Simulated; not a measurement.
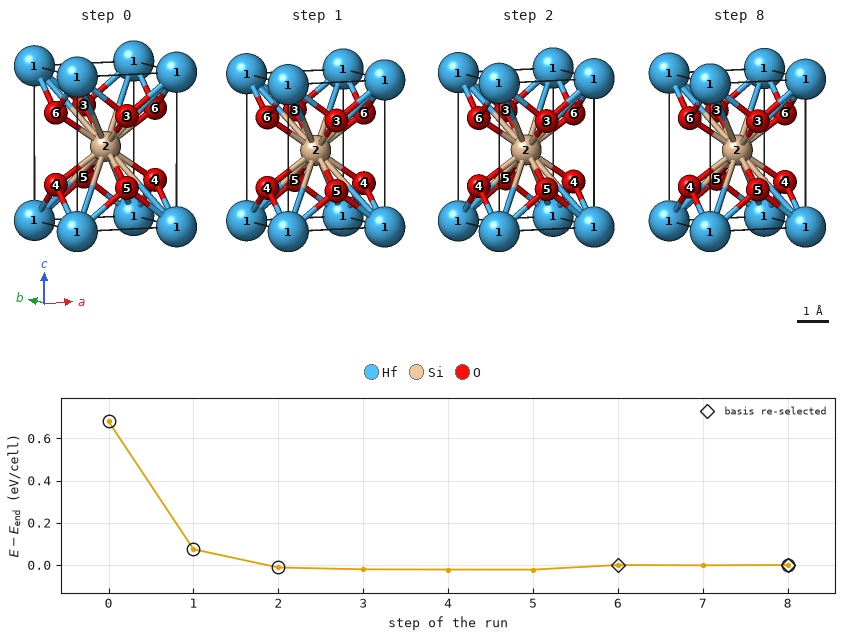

Frames of a relaxation of a crystal of HfSiO4 (built on the NaHoF4-123 type type), marked on the history of the run. The picture is a ball-and-stick view of the cell of the calculation, seen slightly off an axis.

These are results of DFT, PBEsol, plane waves, PAW, not measurements.

Input file:
```yaml
crystal:
  lattice:
    - [3.54365742, 0.0, 0.0]
    - [0.0, 3.54365742, 0.0]
    - [0.0, 0.0, 5.09969199]
  atoms:
    - { symbol: Hf, position: [0.0, 0.0, 0.0] }
    - { symbol: Si, position: [0.5, 0.5, 0.5] }
    - { symbol: O, position: [0.5, 0.0, 0.73274685] }
    - { symbol: O, position: [0.0, 0.5, 0.26725315] }
    - { symbol: O, position: [0.5, 0.0, 0.26725315] }
    - { symbol: O, position: [0.0, 0.5, 0.73274685] }
kpoints:
  mp_grid: { grid: [6, 6, 4] }
hamiltonian:
  xc: pbesol
scf:
  occupations: { method: fermi_dirac, width: 0.03 }
relax:
  f_tol: 0.01
  cell: {}
  max_steps: 120
output:
  write_density: true
  write_potential: true
  elf: true
  volumetric_format: npy
```

Command:
```bash
dft run input.yaml --threads 2 --pin off --max-ram 20275MiB --backend cpu --events-out ev --progress --plain --runs-dir out
```

**Describe the path.**

The largest moves relative to the cell, 0.005 Å, are those of O3, O4, O5 and O6. O4 goes along +c. Hf and Si stay in place. Cell: a = b 3.544 → 3.400 Å (−4.0 %), c 5.100 → 4.874 Å (−4.4 %). Volume −12.0 %. Near-neighbour distances that change, for instance: Hf1–Si2 3.575 → 3.423 Å, Hf1–Hf1 3.544 → 3.400 Å, Si2–O3 2.133 → 2.041 Å, Hf1–O3 2.235 → 2.145 Å. The space group stays P4/mmm (No. 123). After 6 accepted moves (8 points after the start) the energy has fallen by 0.680 eV per cell of the calculation. Largest force component: 0.33 eV/Å at the start, 0.00063 eV/Å at the end. Pressure: −25.40 GPa at the start and −0.01 GPa at the end. At 2 points the geometry stayed and the basis and grid were re-selected for the new cell (energy shift of 21.9 meV per cell of the calculation at most each time). Energy changes below include the shifts from bases selected anew. From step 0 to 1: O atoms move most (0.03 Å), volume −10.2 %, energy −0.606 eV per cell of the calculation. From step 1 to 2: O atoms move most (0.05 Å), volume −2.7 %, energy −86.3 meV per cell of the calculation. From step 2 to 8: volume +0.6 %, energy +11.8 meV per cell of the calculation.

```
step  E − E(0), meV/atom  largest force component, eV/Å  pressure, GPa  volume, Å³/atom                      note
   0                0.00                         0.3297         -25.40           10.673                          
   1             -100.95                         0.9526          -2.13            9.588                          
   2             -115.33                         0.2537           1.90            9.333                          
   3             -116.78                         0.0548          -0.39            9.435                          
   4             -116.96                         0.0397          -0.07            9.425                          
   5             -117.01                         0.0003          -0.01            9.421                          
   6             -113.36                         0.0011          -0.79            9.421  same geometry, new basis
   7             -113.60                         0.0006           0.02            9.392                          
   8             -113.36                         0.0006          -0.01            9.392  same geometry, new basis
```

The PBEsol relaxation behind this (6 atoms in its input) needed 12 s (wall time) on 2 threads of AMD EPYC 7R13 (Zen 3), with a peak memory of 0.61 GiB. The host was shared, so the time is rough. The program was a development build.
